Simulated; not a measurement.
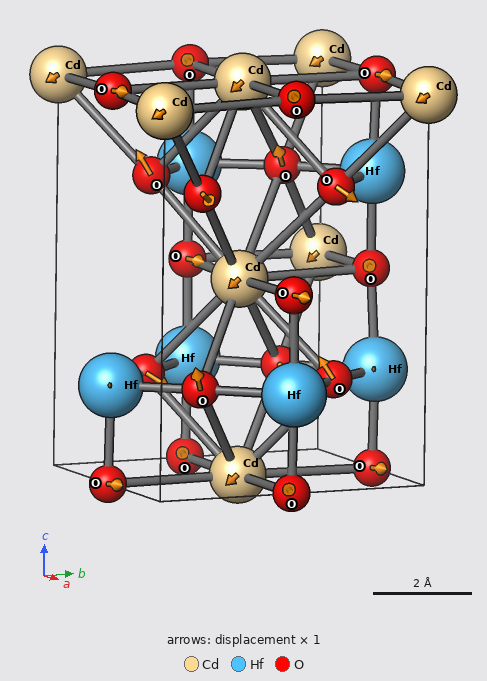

This is a relaxation of a crystal of HfCdO₃ (built on the cubic perovskite type). The starting structure is drawn; orange arrows show the displacements (the part carried along by the change of the cell is left out), at their true length.

A ball-and-stick model of the cell of the calculation, seen slightly off an axis.

Case: shaken.

Level of theory: DFT, PBEsol, plane waves, PAW.

Input file:
```yaml
crystal:
  lattice:
    - [4.0692229521, 4.1217825537, 0.0968047638]
    - [-4.071217142, 4.1237767436, 0.0197384799]
    - [0.0770662838, 0.1165432437, 8.1584452257]
  atoms:
    - { symbol: Cd, position: [-0.0065474294, 0.0014938502, -0.0071932721] }
    - { symbol: Hf, position: [0.5121763392, 0.0059611301, 0.2502720929] }
    - { symbol: O, position: [0.5061265564, 0.0016195041, -0.000862612] }
    - { symbol: O, position: [0.2487272508, 0.7504846244, 0.2482981846] }
    - { symbol: O, position: [0.2571037835, 0.2410817156, 0.2488284382] }
    - { symbol: Cd, position: [0.0082775346, -0.0105479839, 0.5020796554] }
    - { symbol: Hf, position: [0.5035941448, -0.0099352964, 0.7536989019] }
    - { symbol: O, position: [0.4980702495, -0.0085224779, 0.5067620343] }
    - { symbol: O, position: [0.2508856795, 0.7517503708, 0.7553781832] }
    - { symbol: O, position: [0.242231512, 0.2581910441, 0.7488546761] }
    - { symbol: Cd, position: [0.4964191158, 0.4967288097, 0.001209489] }
    - { symbol: Hf, position: [0.001530692, 0.5026018348, 0.2513970155] }
    - { symbol: O, position: [-0.0022194813, 0.4988040122, 0.0013464084] }
    - { symbol: O, position: [0.7507181553, 0.2484881331, 0.2519271275] }
    - { symbol: O, position: [0.7454685395, 0.7548921088, 0.2565097449] }
    - { symbol: Cd, position: [0.4959220641, 0.4947126977, 0.4995718541] }
    - { symbol: Hf, position: [0.011688725, 0.4950593395, 0.7501265971] }
    - { symbol: O, position: [-0.0001724961, 0.4973320926, 0.5043571747] }
    - { symbol: O, position: [0.7419780588, 0.2504575716, 0.7487893518] }
    - { symbol: O, position: [0.7480209675, 0.7541769011, 0.7468308836] }
kpoints:
  mp_grid: { grid: [4, 4, 2] }
hamiltonian:
  xc: pbesol
scf:
  occupations: { method: fermi_dirac, width: 0.05 }
relax:
  f_tol: 0.01
  cell: {}
  max_steps: 120
output:
  write_density: true
  write_potential: true
  elf: true
  volumetric_format: npy
```

Question: Which element moves most?

Answer: Oxygen: up to 0.64 Å, against 0.36 Å for cadmium.

Question: What did the optimiser do to the structure, and how much energy did it gain?

Answer: After 11 accepted moves (13 points after the start) the energy has fallen by 344 meV per atom. Largest force component: 2.6 eV/Å at the start, 0.0023 eV/Å at the end. Pressure: −2.08 GPa at the start and −0.03 GPa at the end. At 2 points the geometry stayed and the basis and grid were re-selected for the new cell (energy shift of 2.3 meV per atom at most each time). The largest move relative to the cell is that of O10, 0.64 Å along [−2 −2 3]. By element the largest moves are O 0.64 Å, Cd 0.36 Å, Hf 0.09 Å. The drawn cell changes as follows: a 5.793 → 5.525 Å (−4.6 %), b 5.795 → 5.757 Å (−0.7 %), c 8.160 → 7.977 Å (−2.2 %), α 89.6° → 86.7°, β 88.1° → 90.0°, γ 89.3° → 90.0°; the volume changes by −7.5 %. Near-neighbour distances that change, for instance: Cd1–O4 2.959 → 2.212 Å, Cd11–O13 2.905 → 2.213 Å, O9–Cd11 2.886 → 2.212 Å, Cd16–O19 2.876 → 2.212 Å. Bond angles that change, for instance: Hf2–O4–Hf12 178.5° → 145.1°, Hf12–O18–Hf17 177.7° → 145.1°, Hf2–O5–Hf12 176.8° → 145.1°. The space group (tolerance 0.01 Å) goes from P1 (No. 1) to R3c (No. 161). Cost: 3.8 min on 1 × NVIDIA H100 80GB HBM3 with 2 threads of AMD EPYC 7R13 Processor (Zen 3) (shared host), peak memory 1.4 GiB.
